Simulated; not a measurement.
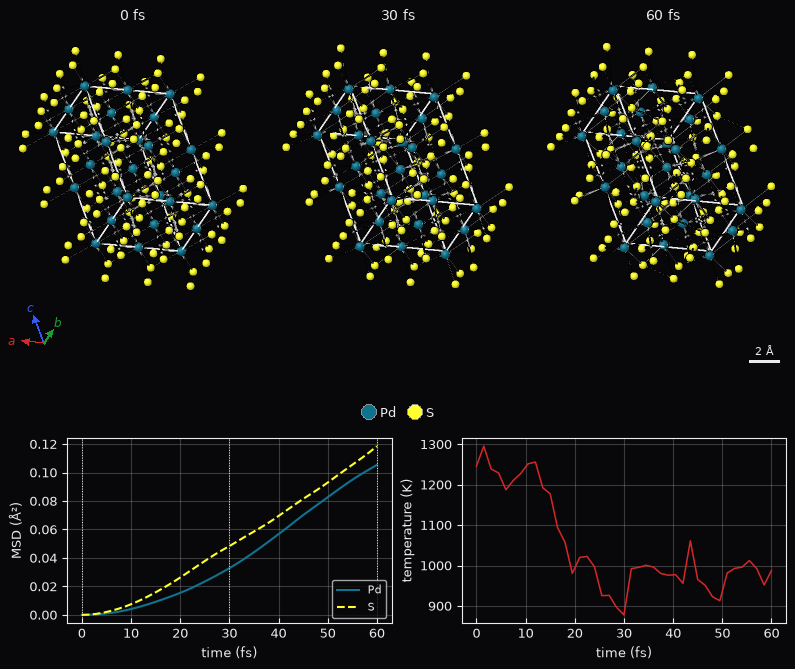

First-principles dynamics of a 24-atom cell of PdS$_{2}$ (built on the fluorite type), 60 fs long. Frames and the history of the run. Style: ball-and-stick. Shown: the reduced simulation cell, from a free direction. Bonds to atoms that aren't drawn are left out. Lengths and directions refer to the drawn axes.

Theory: DFT, PBE, plane waves, PAW. Run with plane-wave cutoff 420 eV; k-point mesh 2 × 2 × 2; Fermi-Dirac smearing 0.112 eV; Langevin thermostat (NVT); set temperature 1300 K; time step 1.5 fs.

Input file:
```yaml
crystal:
  lattice:
    - [0.0, 5.9559850373, 5.9559850373]
    - [5.9559850373, 0.0, 5.9559850373]
    - [5.9559850373, 5.9559850373, 0.0]
  atoms:
    - { symbol: Pd, position: [0.0, 0.0, 0.0] }
    - { symbol: S, position: [0.125, 0.125, 0.125] }
    - { symbol: S, position: [0.375, 0.375, 0.375] }
    - { symbol: Pd, position: [0.0, 0.0, 0.5] }
    - { symbol: S, position: [0.125, 0.125, 0.625] }
    - { symbol: S, position: [0.375, 0.375, 0.875] }
    - { symbol: Pd, position: [0.0, 0.5, 0.0] }
    - { symbol: S, position: [0.125, 0.625, 0.125] }
    - { symbol: S, position: [0.375, 0.875, 0.375] }
    - { symbol: Pd, position: [0.0, 0.5, 0.5] }
    - { symbol: S, position: [0.125, 0.625, 0.625] }
    - { symbol: S, position: [0.375, 0.875, 0.875] }
    - { symbol: Pd, position: [0.5, 0.0, 0.0] }
    - { symbol: S, position: [0.625, 0.125, 0.125] }
    - { symbol: S, position: [0.875, 0.375, 0.375] }
    - { symbol: Pd, position: [0.5, 0.0, 0.5] }
    - { symbol: S, position: [0.625, 0.125, 0.625] }
    - { symbol: S, position: [0.875, 0.375, 0.875] }
    - { symbol: Pd, position: [0.5, 0.5, 0.0] }
    - { symbol: S, position: [0.625, 0.625, 0.125] }
    - { symbol: S, position: [0.875, 0.875, 0.375] }
    - { symbol: Pd, position: [0.5, 0.5, 0.5] }
    - { symbol: S, position: [0.625, 0.625, 0.625] }
    - { symbol: S, position: [0.875, 0.875, 0.875] }
kpoints:
  mp_grid: { grid: [2, 2, 2] }
hamiltonian:
  xc: pbe
scf:
  occupations: { method: fermi_dirac, width: 0.112 }
md:
  ensemble: nvt_langevin
  temperature: 1300
  timestep: 1.5
  n_steps: 40
  initial_velocities: maxwell_boltzmann
  seed: 6857
```

Command:
```bash
dft run input.yaml --threads 4 --pin off --max-ram 3686MiB --backend cpu --events-out ev --progress --plain --runs-dir out
```

**Describe the run.**

In the second half of the run the atoms are, in the root-mean-square, this far from where they began (common drift taken out): S 0.29 Å, Pd 0.26 Å. The run lasts only 60 fs, too short to tell vibration from diffusion. Over the second half the temperature averages 975 K (spread ±37 K). The potential energy still changes at the end, so equilibrium isn't shown. The potential energy in the second half lies on average 74.6 meV per atom above the first frame.

Limits of the set-up: the k-point mesh may be coarse for a cell with partly filled bands.

The run took 7.4 min on 4 threads of Intel(R) Xeon(R) Processor @ 2.50GHz (Skylake/Cascade Lake) (shared host), peak memory 1.9 GiB.
